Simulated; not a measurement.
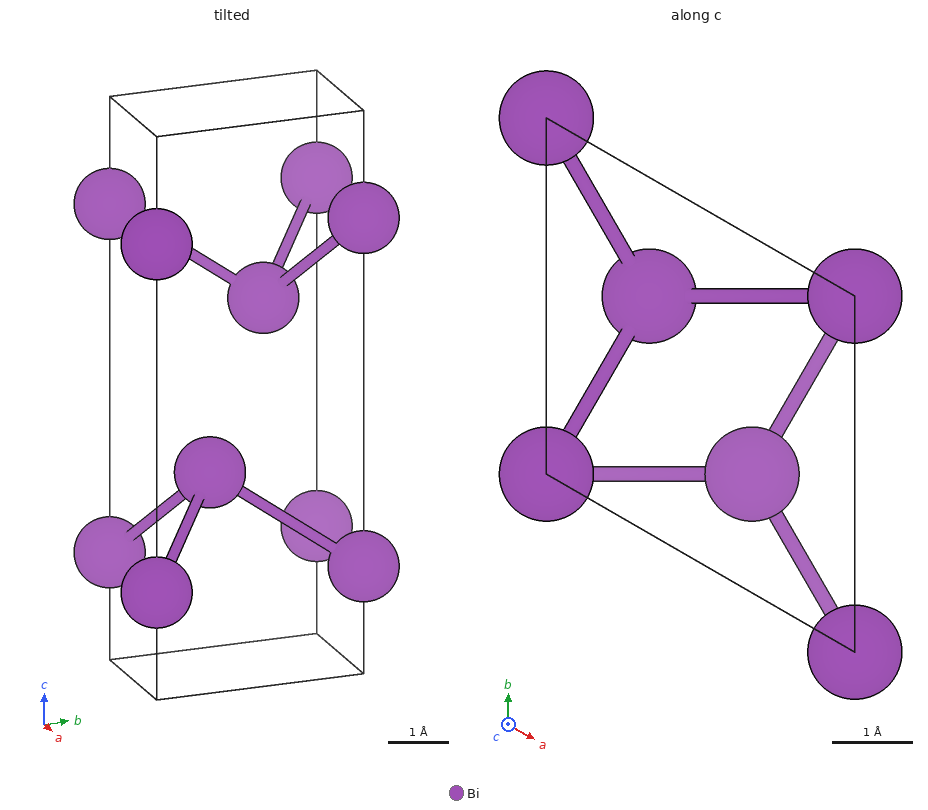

The figure gives a ball-and-stick picture of the atoms, viewed slightly off an axis and along the c axis. Lines trace the edges of the conventional unit cell. Cell: a = 4.51 Å, b = 4.51 Å, c = 9.50 Å, α = 90.00°, β = 90.00°, γ = 120.00°.

The structure comes from a structure type filled with this element by a generator (whether the element takes this form wasn't checked). Earlier steps of the study may have refined or changed the cell and positions. It was run through an electronic-structure code as a DFT input.

> Give a description of the structure.

The element is bismuth. Its lattice is primitive hexagonal, its space group P-3m1 (No. 164). The cell holds four atoms. Bi is surrounded by three Bi in a trigonal pyramidal arrangement at about 3.1 Å. The contacts within bonding distance build Bi layers parallel to (001).

Electronic-structure method: DFT LDA, scalar-relativistic, plane waves, PAW. Parameters: a kinetic-energy cutoff of 420 eV, Brillouin-zone sampling on a 12×12×6 mesh, Gaussian smearing of 0.1 eV, no spin polarisation.

> Does it come out as a metal, or with a gap?

No gap: in this calculation bands cross the Fermi level.

> Do the forces and the stress vanish for this geometry?

No. The largest force is 0.29 eV/Å, on Bi. The pressure is -2.8 GPa, so the cell would contract.

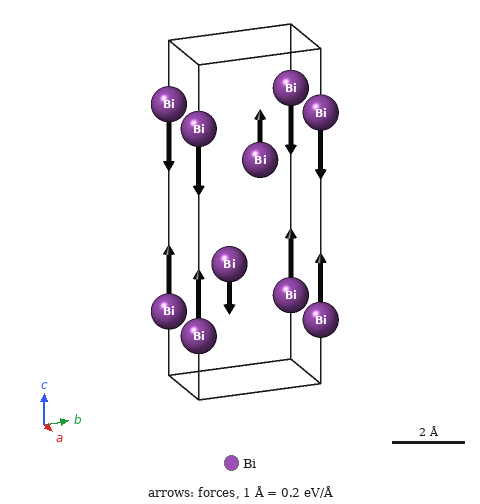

The forces as arrows. The run's cell of 4 atoms is drawn.

Time and hardware: the LDA single point behind this (4 atoms in its input) took 2.5 min on one thread of Arm Neoverse V1, with a peak memory of 0.95 GiB. The command was `dft run input.yaml --threads 1 --pin off --max-ram 2560MiB --backend cpu --events-out ev --progress --plain --runs-dir out`. The host was shared with other jobs. The program was a development build.
